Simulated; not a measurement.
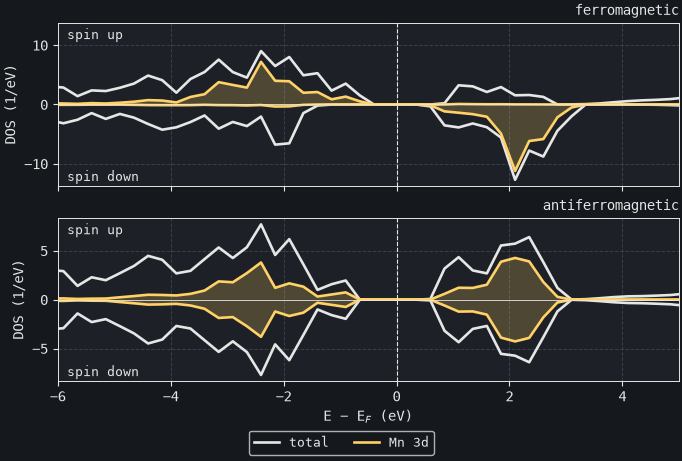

Spin-resolved densities of states of MnNiO$_{3}$, space group P6_3/mmc, 10 atoms in the cell, in two magnetic states on the same cell (spin down negative; each from its own Fermi level). Computed with an electronic-structure code: DFT with PBE, PAW plane waves, U = 5.99 eV, J = 0.64 eV on Ni d, spin-polarised, 4×4×4 k mesh, 420 eV cutoff.

How does the magnetic order change the electronic structure?

Ferromagnetic: net moment 10.0 μB, local moments 10.0 μB in all, gap 0.85 eV; antiferromagnetic: net moment 0.0 μB, local moments 9.8 μB in all, gap 1.37 eV.

Which of these states is lowest in energy?

The two lowest lie within 3 meV an atom, the antiferromagnetic one lower, which is too close to call at this level.

The structure was built from a prototype or by substitution, so it need not be a known phase. The atoms aren't at rest in this cell (largest force 6.0 eV/Å), so the relaxed material can differ.

Cost: of two timed runs behind this (inputs of 10 atoms), the shorter took 39 s of wall time and the longer 59 s, on 2 threads (processor not recorded). The program was a development build.
